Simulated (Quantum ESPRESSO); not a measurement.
# A series of single points on TiO

System: TiO (F-43m, 2 atoms in the cell).
Method: Kohn-Sham DFT of a periodic cell, PBE, SSSP 1.3 efficiency PBE, no spin polarisation (Quantum ESPRESSO 7.5).

The 7 runs differ only in the geometry, by an even scaling of the cell at fixed fractional positions. The structure was built on a prototype by a generator; it need not be a known phase.

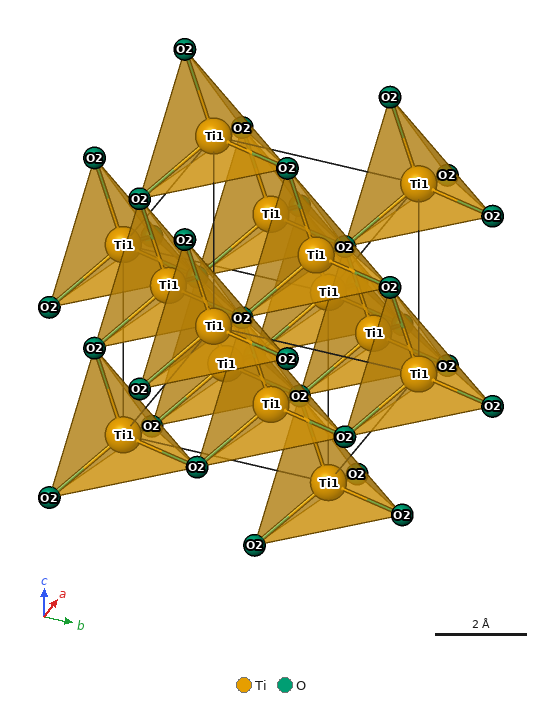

Figure 1. The structure of run 4 (polyhedral view of the cell 4 times as large as that of the calculation, set on its symmetry axes, seen at an oblique angle; polyhedra are completed across the faces of the cell; atoms are numbered from 1 in the order of the input).

**The input of run 4**
```
&CONTROL
  calculation = 'scf'
  prefix = 'pwscf'
  outdir = './tmp'
  pseudo_dir = './pseudo'
  tprnfor = .true.
  tstress = .true.
  disk_io = 'low'
/
&SYSTEM
  ibrav = 0
  nat = 2
  ntyp = 2
  ecutwfc = 55
  ecutrho = 440
  nbnd = 15
  occupations = 'smearing'
  smearing = 'fd'
  degauss = 0.00367493
/
&ELECTRONS
  conv_thr = 4d-10
  electron_maxstep = 120
  mixing_beta = 0.5
/
ATOMIC_SPECIES
Ti    47.8670 ti_pbe_v1.4.uspp.F.UPF
O     15.9990 O.pbe-n-kjpaw_psl.0.1.UPF
CELL_PARAMETERS angstrom
   0.0000000000    2.4692916300    2.4692916300
   2.4692916300    0.0000000000    2.4692916300
   2.4692916300    2.4692916300    0.0000000000
ATOMIC_POSITIONS crystal
Ti     0.0000000000    0.0000000000    0.0000000000
O      0.2500000000    0.2500000000    0.2500000000
K_POINTS automatic
9 9 9 0 0 0
```

**File pp_density.in of run 4**
```
&INPUTPP
  prefix = 'pwscf'
  outdir = './tmp'
  filplot = 'density.dat'
  plot_num = 0
/
&PLOT
  nfile = 1
  filepp(1) = 'density.dat'
  iflag = 3
  output_format = 6
  fileout = 'density.cube'
/
```

**File pp_potential.in of run 4**
```
&INPUTPP
  prefix = 'pwscf'
  outdir = './tmp'
  filplot = 'potential.dat'
  plot_num = 11
/
&PLOT
  nfile = 1
  filepp(1) = 'potential.dat'
  iflag = 3
  output_format = 6
  fileout = 'potential.cube'
/
```

Command:
```bash
OMP_NUM_THREADS=1 pw.x -in pw.in > pw.out
OMP_NUM_THREADS=1 pp.x -in pp_density.in > pp_density.out
OMP_NUM_THREADS=1 pp.x -in pp_potential.in > pp_potential.out
```

Run 5 has the same physical settings and fractional positions; its lattice vectors (Å) are:
```
   0.000000    2.485645    2.485645
   2.485645    0.000000    2.485645
   2.485645    2.485645    0.000000
```

**Results, with one run withheld**

```csv
run,volume per atom (Å³),"free energy per atom, from the lowest run given (meV)",pressure (GPa)
1,14.153,0.00,−16.78
2,14.454,33.09,−18.63
3,14.755,69.43,−20.23
4,15.056,108.57,−21.62
5,15.357,?,?
6,15.659,193.90,−23.87
7,15.960,239.44,−24.77
```

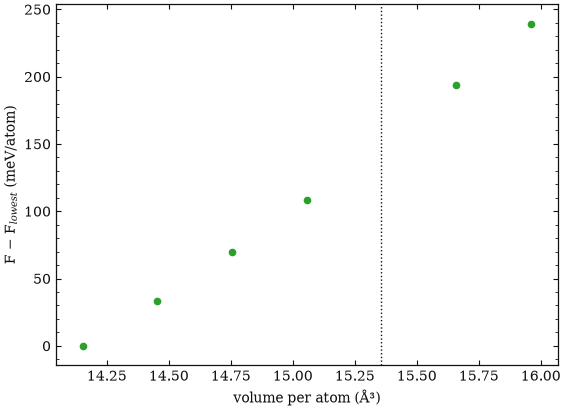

Figure 2. Free energy per atom of the runs given; the dotted line marks run 5.

What should run 5 give?

A cubic polynomial in V^(−2/3) (the Birch–Murnaghan form), fitted to the 6 runs given, misses them by at most 0.02 meV per atom. With x = V^(−2/3) − 0.16453 Å⁻², it reads F = 98.977 − 18065 x + 3.9625e+05 x² + 5.3348e+05 x³ (meV per atom). At run 5 it gives 150.10 meV per atom, and the run itself gives 150.18. The slope of the fit gives a pressure −dF/dV of −22.71 GPa there, and the run prints −22.83 GPa. The two needn't agree exactly: the fit is approximate, and the printed stress is taken on a finite basis. The fit has no minimum inside this range.

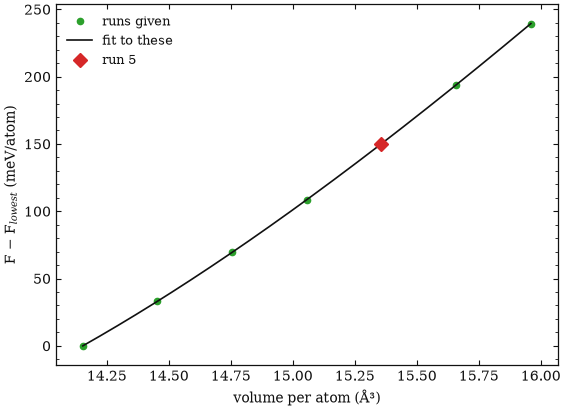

Figure 3. The fit and the withheld run.

**Some lines of the output (run 5)**
```
[...]
     total energy              =    -160.89845500 Ry
     total energy              =    -160.91449684 Ry
     total energy              =    -161.05368509 Ry
     total energy              =    -161.05642378 Ry
     total energy              =    -161.05658910 Ry
     total energy              =    -161.05666719 Ry
     total energy              =    -161.05666886 Ry
     total energy              =    -161.05666936 Ry
     total energy              =    -161.05666937 Ry
     the Fermi energy is     9.9328 ev
!    total energy              =    -161.05666937 Ry
     The total energy is F=E-TS. E is the sum of the following terms:
     Computing stress (Cartesian axis) and pressure
          total   stress  (Ry/bohr**3)                   (kbar)     P=     -228.29
```

Notes on the run: negative rho.

Time and hardware: 7 timed runs behind this (PBE single point; inputs of 2 atoms) took 16 to 26 s of wall time each (median 18 s), on one thread of Intel Xeon Platinum 8259CL (Skylake/Cascade Lake). The hosts were shared with other jobs.
